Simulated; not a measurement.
## Run report: WSe, single-point calculation

- system: WSe (4 atoms in the cell)
- method: DFT PBEsol, scalar-relativistic, plane waves, PAW, spin-polarised

The structure was built on a prototype by a generator; it need not be a known phase. It belongs to a series of runs on one base structure; here: antiferromagnetic, doubled cell, propagation vector (0, 0, 1/2).

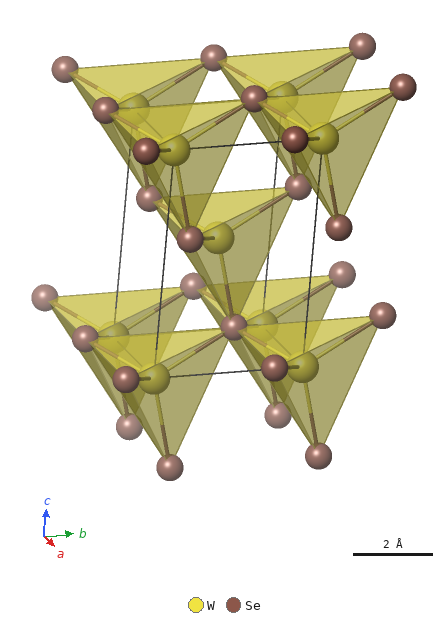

*The structure as given in the input (polyhedral view of the reduced cell, seen slightly off an axis; polyhedra are completed across the faces of the cell). An atom can appear more than once, as a periodic image.*

## Input
```yaml
crystal:
  lattice:
    - [0.0, 2.7923343792, 2.7923343792]
    - [2.7923343792, 0.0, 2.7923343792]
    - [5.5846687584, 5.5846687584, 0.0]
  atoms:
    - { symbol: W, position: [1.0, 1.0, 1.0], spin: 1.0 }
    - { symbol: Se, position: [0.25, 0.25, 0.125] }
    - { symbol: W, position: [1.0, 1.0, 0.5], spin: -1.0 }
    - { symbol: Se, position: [0.25, 0.25, 0.625] }
basis:
  ecutwfc: 420
kpoints:
  mp_grid: { grid: [14, 14, 7] }
hamiltonian:
  xc: pbesol
scf:
  occupations: { method: gaussian, width: 0.1 }
  lower_state_search: "off"
output:
  forces: true
  stress: true
  eigenvalues: true
  populations: true
magnetization:
  spin_polarized: true
```

Run on 1 thread of Intel Xeon @ 2.50GHz (Skylake/Cascade Lake), 189 GiB of memory available, shared host.

Launched with:
```bash
dft run input.yaml --threads 1 --pin off --max-ram 2560MiB --backend cpu --events-out ev --progress --plain --runs-dir out
```

## What the program printed
```
Engine: dft, x86_64-unknown-linux-gnu
Pseudopotentials: kind: paw
Pseudopotential: W, paw, valence charge 14, recommended cutoff 420 eV (normal), W.paw
Pseudopotential: Se, paw, valence charge 16, recommended cutoff 420 eV (normal), Se.paw
Functional definition: PBEsol
  exchange = pbesol_x
  correlation = pbesol_c
Crystal: 4 atoms, lattice volume = 87.089 Å³
Basis set: ecut = 420 eV, 1731 PW (Γ), exchange–correlation on 54×54×108 points (8 copies of the dense FFT grid, shifted against one another)
Bands: 38, of which v1, the nominal top of the filled ones, is band 30 counted from 1 (29 counted from 0)
Symmetry: 6 space group operations
Space group: R3m (ITA 160), of the structure as read, at distance tolerance 4.4e-5 Å
Magnetic group: BNS 160.68 (UNI 1298), of the structure as read, at distance tolerance 4.4e-5 Å
k-points: 144 of 1372 (time reversal used)
Non-local potential: W, projectors of the file, l = 0: 3, l = 1: 2, l = 2: 2, l = 3: 1
Non-local potential: Se, projectors of the file, l = 0: 2, l = 1: 2, l = 2: 3, l = 3: 1
PAW form: soft (Blöchl's): semilocal exchange-correlation on the pseudo side does not see the compensation charge
PAW frozen core: W, regenerated for the run's functional, and the local potential with it (the file was generated under x = pbe(κ = 0.804, μ = 0.2195149727645171), c = pbe(β = 0.06672455060314922))
PAW frozen core: Se, regenerated for the run's functional, and the local potential with it (the file was generated under x = pbe(κ = 0.804, μ = 0.2195149727645171), c = pbe(β = 0.06672455060314922))
PAW one-centre angular grid: W, 590 points (default); XC on 64 Gauss nodes
PAW one-centre angular grid: Se, 590 points (default); XC on 64 Gauss nodes
Initial density: superposition of atomic densities (chi_scale 0.1, normalization cell)
Starting moments: Σ|m| = 2 μB on 2 of 4 sites
Starting magnetic order: antiferromagnet; a translation exchanges its spin sublattices: spin-degenerate at every k-point
Initial wavefunctions: pseudopotential atomic-orbital guess
Functional: x = pbesol(κ = 0.804, μ = 0.12345679012345678), c = pbesol(β = 0.046)
iter 1 solved again at ethr=1.24e-3 eV; its pass at ethr=3.10e-3 eV (dr2=7.44e-1 eV) is discarded
SCF iter   1: F=—  HF=-31357.476972 eV  |F-HF|=—  |Δ(HF+E_count)|=         —  Δρ=2.69e-2 (↑2.69e-2 ↓2.69e-2)  dr2=7.57e-1  dr2_m=3.32e-1  M=0.000 μB ∫|m|=1.183 μB  β_m=0.30  ethr=1.24e-3  ⟨swp⟩=1.0  Hψ=26318  notcnv=0
preconditioner: auto → Kerker (q_TF=auto, 2.564 Å⁻¹)  [metal: Δε(μ)=0.005 eV  Ē_g=8.158 eV  σ=0.100 eV  W_gap=0.03  n_scr=28 (ndim 8)  ℏωp=19.5 eV  f_vac=0.000  D(μ)=5.56/eV (n_scr^D=60)]
spin=Collinear: Kerker preconditioning applied to the charge; magnetization (m = ρ↑ − ρ↓) channel mixes plain (no charge-response kernel on spin).
SCF iter   2: F=—  HF=-31357.469218 eV  |F-HF|=—  |Δ(HF+E_count)|=   7.75e-3  Δρ=2.02e-2 (↑2.02e-2 ↓2.02e-2)  dr2=4.75e-1  dr2_m=1.79e-1  M=0.000 μB ∫|m|=1.125 μB  β_m=0.30  ethr=1.24e-3  ⟨swp⟩=1.1  Hψ=5493  notcnv=0
SCF iter   3: F=—  HF=-31357.372411 eV  |F-HF|=—  |Δ(HF+E_count)|=   9.68e-2  Δρ=1.13e-2 (↑1.13e-2 ↓1.13e-2)  dr2=1.45e-2  dr2_m=9.80e-2  M=0.000 μB ∫|m|=1.067 μB  β_m=0.30  ethr=7.91e-4  ⟨swp⟩=2.0  Hψ=8047  notcnv=0
SCF iter   4: F=—  HF=-31357.388922 eV  |F-HF|=—  |Δ(HF+E_count)|=   1.65e-2  Δρ=8.43e-3 (↑8.43e-3 ↓8.43e-3)  dr2=9.76e-3  dr2_m=5.40e-2  M=0.000 μB ∫|m|=1.024 μB  β_m=0.30  ethr=2.42e-5  ⟨swp⟩=1.0  Hψ=5485  notcnv=0
SCF iter   5: F=—  HF=-31357.398759 eV  |F-HF|=—  |Δ(HF+E_count)|=   9.84e-3  Δρ=6.21e-3 (↑6.21e-3 ↓6.21e-3)  dr2=5.02e-4  dr2_m=3.04e-2  M=0.000 μB ∫|m|=0.985 μB  β_m=0.30  ethr=1.63e-5  ⟨swp⟩=2.0  Hψ=9580  notcnv=0
SCF iter   6: F=—  HF=-31357.403713 eV  |F-HF|=—  |Δ(HF+E_count)|=   4.95e-3  Δρ=4.70e-3 (↑4.70e-3 ↓4.70e-3)  dr2=2.56e-4  dr2_m=1.75e-2  M=0.000 μB ∫|m|=0.949 μB  β_m=0.30  ethr=8.37e-7  ⟨swp⟩=2.0  Hψ=9540  notcnv=0
SCF iter   7: F=—  HF=-31357.406815 eV  |F-HF|=—  |Δ(HF+E_count)|=   3.10e-3  Δρ=3.60e-3 (↑3.60e-3 ↓3.60e-3)  dr2=7.52e-5  dr2_m=1.03e-2  M=0.000 μB ∫|m|=0.916 μB  β_m=0.30  ethr=4.26e-7  ⟨swp⟩=2.0  Hψ=9545  notcnv=0
Mixer restart at iter 7: flushing history
spin-set hold released at iteration 7 (site moments contracting): the magnetisation degrees of freedom join the quasi-Newton model from the next iteration; the mixer history was flushed
SCF iter   8: F=—  HF=-31357.408535 eV  |F-HF|=—  |Δ(HF+E_count)|=   1.72e-3  Δρ=2.82e-3 (↑2.82e-3 ↓2.82e-3)  dr2=3.47e-5  dr2_m=6.35e-3  M=0.000 μB ∫|m|=0.886 μB  β_m=0.63  ethr=1.25e-7  ⟨swp⟩=2.0  Hψ=9589  notcnv=0
SCF iter   9: F=—  HF=-31357.412421 eV  |F-HF|=—  |Δ(HF+E_count)|=   3.89e-3  Δρ=8.31e-4 (↑8.31e-4 ↓8.31e-4)  dr2=5.45e-6  dr2_m=5.50e-4  M=0.000 μB ∫|m|=0.742 μB  β_m=0.82  ethr=5.78e-8  ⟨swp⟩=3.0  Hψ=11370  notcnv=0
SCF iter  10: F=—  HF=-31357.414011 eV  |F-HF|=—  |Δ(HF+E_count)|=   1.59e-3  Δρ=6.62e-4 (↑6.62e-4 ↓6.62e-4)  dr2=1.31e-5  dr2_m=3.48e-4  M=0.000 μB ∫|m|=0.629 μB  β_m=0.62  ethr=9.08e-9  ⟨swp⟩=3.8  Hψ=15233  notcnv=0
SCF iter  11: F=—  HF=-31357.415913 eV  |F-HF|=—  |Δ(HF+E_count)|=   1.90e-3  Δρ=4.23e-4 (↑4.23e-4 ↓4.23e-4)  dr2=3.16e-6  dr2_m=1.42e-4  M=0.000 μB ∫|m|=0.436 μB  β_m=0.66  ethr=9.08e-9  ⟨swp⟩=4.4  Hψ=15623  notcnv=0
SCF iter  12: F=—  HF=-31357.417121 eV  |F-HF|=—  |Δ(HF+E_count)|=   1.21e-3  Δρ=2.71e-4 (↑2.71e-4 ↓2.71e-4)  dr2=5.88e-6  dr2_m=5.73e-5  M=0.000 μB ∫|m|=0.215 μB  β_m=0.70  ethr=5.26e-9  ⟨swp⟩=4.0  Hψ=15848  notcnv=0
SCF iter  13: F=—  HF=-31357.417559 eV  |F-HF|=—  |Δ(HF+E_count)|=   4.38e-4  Δρ=4.53e-5 (↑4.53e-5 ↓4.53e-5)  dr2=7.97e-7  dr2_m=1.48e-6  M=0.000 μB ∫|m|=0.014 μB  β_m=0.84  ethr=5.26e-9  ⟨swp⟩=4.0  Hψ=15919  notcnv=0
SCF iter  14: F=—  HF=-31357.417562 eV  |F-HF|=—  |Δ(HF+E_count)|=   2.76e-6  Δρ=1.15e-5 (↑1.15e-5 ↓1.15e-5)  dr2=1.56e-7  dr2_m=7.11e-8  M=0.000 μB ∫|m|=0.007 μB  β_m=0.92  ethr=1.33e-9  ⟨swp⟩=2.0  Hψ=9881  notcnv=0  defer=1
iter 15 did not close the SCF: its close was put off for a magnetic moment that had not settled (scf_convergence_deferred on its scf_iter line)
SCF iter  15: F=-31357.417562 eV  HF=-31357.417562 eV  |F-HF|=9.84e-9  |Δ(HF+E_count)|=   4.66e-7  Δρ=2.95e-6 (↑2.95e-6 ↓2.95e-6)  dr2=3.44e-8  dr2_m=2.72e-9  M=0.000 μB ∫|m|=0.002 μB  β_m=0.96  ethr=1.67e-10  ⟨swp⟩=7.7  Hψ=24586  notcnv=0
iter 16 did not close the SCF: its close was put off for a magnetic moment that had not settled (scf_convergence_deferred on its scf_iter line)
SCF iter  16: F=-31357.417562 eV  HF=-31357.417562 eV  |F-HF|=8.22e-10  |Δ(HF+E_count)|=   4.42e-8  Δρ=8.83e-7 (↑8.83e-7 ↓8.83e-7)  dr2=2.97e-9  dr2_m=1.40e-10  M=0.000 μB ∫|m|=0.000 μB  β_m=0.98  ethr=5.73e-11  ⟨swp⟩=2.0  Hψ=17654  notcnv=0
SCF iter  17: F=-31357.417562 eV  HF=-31357.417562 eV  |F-HF|=1.09e-11  |Δ(HF+E_count)|=   1.08e-9  Δρ=2.43e-7 (↑2.43e-7 ↓2.43e-7)  dr2=2.07e-10  dr2_m=1.92e-11  M=0.000 μB ∫|m|=0.000 μB  ethr=4.94e-12  ⟨swp⟩=1.1  Hψ=12926  notcnv=0
WARN: the starting moments were not kept: the SCF closed with an absolute magnetisation of 1.8e-5 μB, where they sum to 2 μB in size (2 sites). That is at most 0.1 of that sum. Measured as dr2_m measures the in/out step, that magnetisation stands 3.1e-11 eV from none, at or under the dr2_threshold of 1.0e-7 eV: it is no larger than a step whose dr2_m would equal this threshold. The system may hold no moment; this SCF shows only that its start led to no more than that. To try another start: raise the starting moments (crystal.atoms[].spin, magnetization.per_species, magnetization.initial_magnetization, or on a non-collinear deck that types none of these the spinor_matrix: blocks that start its atoms; where the total moment is fixed, keep their sum and leave initial_magnetization as it is; typed ones take the place of any that the run laid by itself, positive ones on a crystal's lanthanoids without a Hubbard term where scf.initial_density.shell_occupations: [] is typed) or, if the notice of its spin-set hold's release reads "site moments contracting" or "site moments show no strong build", lengthen the hold (scf.mixing.spin_hold: { on: { confirm: 4 } }). Each may lead to a state that holds a moment. A second SCF, from the converged charge density, with the starting moments and any scf.initial_density.shell_occupations laid on it anew, would have followed, and was not run: the deck does not ask for one (magnetization.retry_lost_moments is false, the default). To let it run, set magnetization.retry_lost_moments: true and run the deck again, where that key's refused combinations let it; where memory then withholds it, that run's warning says so.
SCF 1 converged in 17 iterations: F = -31357.417562 eV  dr2 = 2.07e-10
  greatest PAW one-centre occupation: 1.000 electrons in one spin orbital (limit 2), on the Se atom at site 3 (counted from 0), in its partial waves of l = 2
```

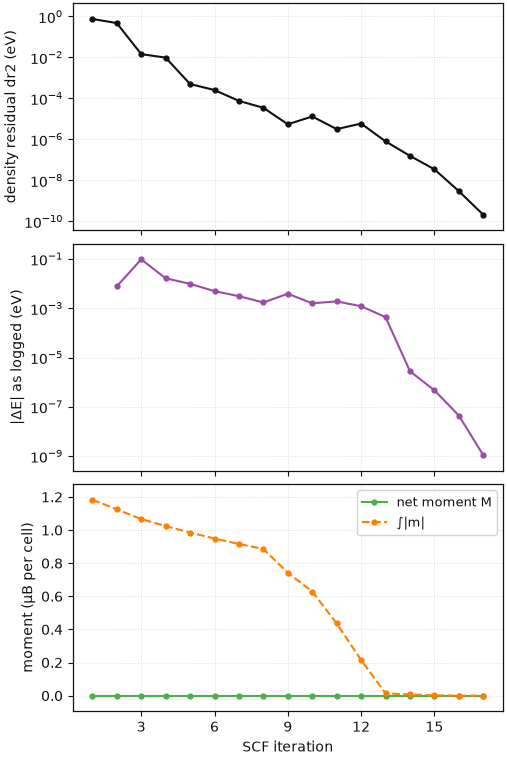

*Convergence of the self-consistent field: density residual dr2, size of the energy change and magnetic moment against the SCF iteration.*

The residual comes down, with one marked jump up, by a factor of about 2.5, at step 10. The net moment stays at 0.0 μB per cell, and ∫|m| falls to zero.

```
SCF converged after 17 iterations
Magnetization: 0.0000 μB (30.0000 up, 30.0000 down)
Absolute magnetization: 0.0000 μB (∫|ρ↑−ρ↓|, with the PAW one-centre terms)
Spin contamination: 0.0000 ħ² per cell (⟨S²⟩ above its minimum at these occupations)
Per-site moments (μB) at R_I (Å): [(5.332723752117287e-6, 0.997520909652238), (-9.24431453998535e-8, 0.9975209096522383), (-5.332723752117289e-6, 0.9975209096522383), (9.244314539985425e-8, 0.997520909652238)]
Free energy (F): -31357.417562 eV
Harris-Foulkes:  -31357.417562 eV  (|F-HF|=1.09e-11)
Internal energy: -31357.389849 eV  (E = F + TS)
E sigma→0 (E₀):  -31357.403706 eV
Entropy (-TS):   -0.027713 eV (-6.928 meV/atom)
Fermi energy:    13.052937 eV
--- Per-component energies (eV) ---
  E_band       = -1080.701301
  E_kinetic    = 1143.127155
  E_local      = -6875.629480  (includes V_loc(G=0)·N_el)
  E_nonlocal   = -1168.515469
  E_hartree    = 3158.690865
  E_xc         = -734.179864
  E_vxc        = -670.022440  (∫ρ·V_xc dr)
  E_paw        = -20613.581375  (= ΣΔE_a)
  E_vpaw       = 172.958284  (= ΣTr[D̂ρ^β])
  E_aug_tail   = -0.001318  (compensation charges beyond the density's cutoff)
  E_ewald      = -6269.760849
  E_core_change = 2.460485  (= ΣΔE_core)
  E_smearing   = -0.027713  (= −TS)
  E_closure    = 0.000000  (closes the sum)
  Σ components = -31357.417562   (vs F -31357.417562, Δ=0.00e0)
--- Forces (eV/Å), atoms counted from 1 ---
  atom   1  W     -0.00000133    -0.00000133     0.00000133
  atom   2  Se    -0.00000014    -0.00000014     0.00000014
  atom   3  W     -0.00000133    -0.00000133     0.00000133
  atom   4  Se    -0.00000014    -0.00000014     0.00000014
  max |Σ_I F_I| component: 2.94e-6 eV/Å
--- Stress (GPa, compression-positive) ---
       -0.002165      -0.000007       0.000007
       -0.000007      -0.002165       0.000007
        0.000007       0.000007      -0.002165
  P = ⅓ Tr σ = -0.0022 GPa (-0.022 kbar)
--- Band table (eV; the first three rows and the last of 288) ---
  k-point 0 ↑: bands = ["-60.7948", "-60.7938", "-35.9557", "-35.9557", "-35.9557", "-35.9548", "-35.9548", "-35.9519", "-35.9399", "-35.9399", "-35.9399", "-35.9399", "-25.1762", "-25.1244", "-25.1244", "-25.1147", "-25.1147", "-25.1147", "-2.4614", "-1.6091", "6.5908", "7.6587", "7.6587", "7.6587", "8.0692", "8.0692", "12.5167", "12.5167", "12.8427", "12.9342", "12.9342", "13.5561", "15.4773", "15.4773", "16.2213", "17.8945", "17.8945", "17.8945"]
  k-point 1 ↑: bands = ["-60.7947", "-60.7938", "-35.9557", "-35.9557", "-35.9555", "-35.9549", "-35.9549", "-35.9521", "-35.9399", "-35.9399", "-35.9399", "-35.9399", "-25.1731", "-25.1239", "-25.1239", "-25.1178", "-25.1152", "-25.1152", "-2.4218", "-1.6540", "6.6090", "7.5616", "7.6835", "7.6835", "8.0550", "8.0550", "12.4878", "12.4878", "12.8258", "12.8258", "13.0617", "13.7737", "15.7008", "15.7008", "16.2230", "17.6312", "17.8895", "17.8895"]
  k-point 2 ↑: bands = ["-60.7946", "-60.7940", "-35.9556", "-35.9556", "-35.9550", "-35.9550", "-35.9550", "-35.9526", "-35.9399", "-35.9399", "-35.9399", "-35.9399", "-25.1647", "-25.1264", "-25.1226", "-25.1226", "-25.1166", "-25.1166", "-2.3095", "-1.7783", "6.6784", "7.3245", "7.7514", "7.7514", "8.0111", "8.0111", "12.4279", "12.4279", "12.6154", "12.6154", "13.6751", "14.3400", "16.1747", "16.2381", "16.2381", "16.8990", "17.7835", "17.7835"]
  k-point 143 ↓: bands = ["-60.7935", "-60.7935", "-35.9544", "-35.9544", "-35.9542", "-35.9541", "-35.9515", "-35.9515", "-35.9400", "-35.9400", "-35.9398", "-35.9397", "-25.1676", "-25.1669", "-25.1465", "-25.1452", "-25.1326", "-25.1306", "-1.4037", "-1.3873", "7.0477", "7.0508", "7.3625", "7.4097", "8.4855", "8.5876", "11.4027", "11.4669", "12.4101", "12.4498", "13.2929", "13.3324", "14.7164", "14.7749", "15.6962", "15.7042", "19.2781", "19.3048"]
--- Löwdin populations: 4 sites ---
  site symbol       q [e]    m [muB]
     0      W     13.9102     0.0000
     1     Se     15.8753    -0.0000
     2      W     13.9102    -0.0000
     3     Se     15.8753     0.0000
  spilling = 0.007151 (of n_electrons = 60.000000)
```

## File populations.tsv
```
# site	symbol	l	j	q_up	q_dn
# orbitals = lowdin
# n_electrons = 60.000000
# spilling = 0.007151
0	W	0_5S	-	0.990180	0.990180
0	W	0_6S	-	0.298947	0.298947
0	W	1_5P	-	2.992097	2.992097
0	W	2_5D	-	2.673892	2.673883
1	Se	0_4S	-	0.826803	0.826803
1	Se	1_4P	-	2.110926	2.110927
1	Se	2_3D	-	4.999900	4.999900
2	W	0_5S	-	0.990180	0.990180
2	W	0_6S	-	0.298947	0.298947
2	W	1_5P	-	2.992097	2.992097
2	W	2_5D	-	2.673883	2.673892
3	Se	0_4S	-	0.826803	0.826803
3	Se	1_4P	-	2.110927	2.110926
3	Se	2_3D	-	4.999900	4.999900
```

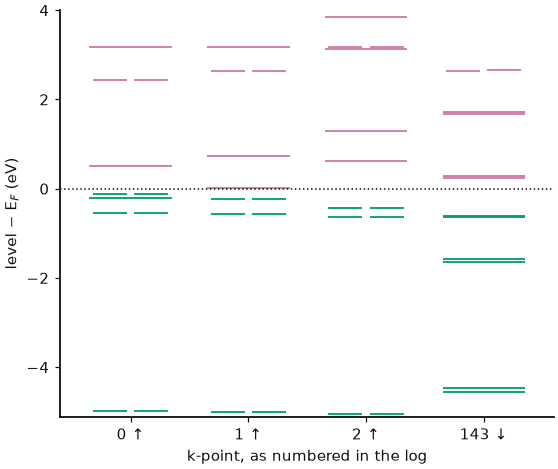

*Kohn–Sham levels near the Fermi level (dotted) at the few k-points that the log prints; levels within 0.02 eV of each other stand side by side.*

The system is metallic on the full mesh.

## Results in brief

- outcome: converged
- space group (tolerance 0.01 Å): F-43m (216)
- electrons treated: 60
- free energy: −31357.4176 eV
- Fermi energy: 13.053 eV
- gap on the k-point mesh: none (metallic)
- net moment of the cell: 0.00 μB
- integrated absolute moment: 0.00 μB
- pressure: 0.00 GPa
- largest force (length of the vector): under 0.001 eV/Å
- wall time: 2.7 min
- peak memory: 0.75 GiB

## Notes

Warnings of the run: starting moments were lost or changed. Spin–orbit coupling is left out, which matters for W.
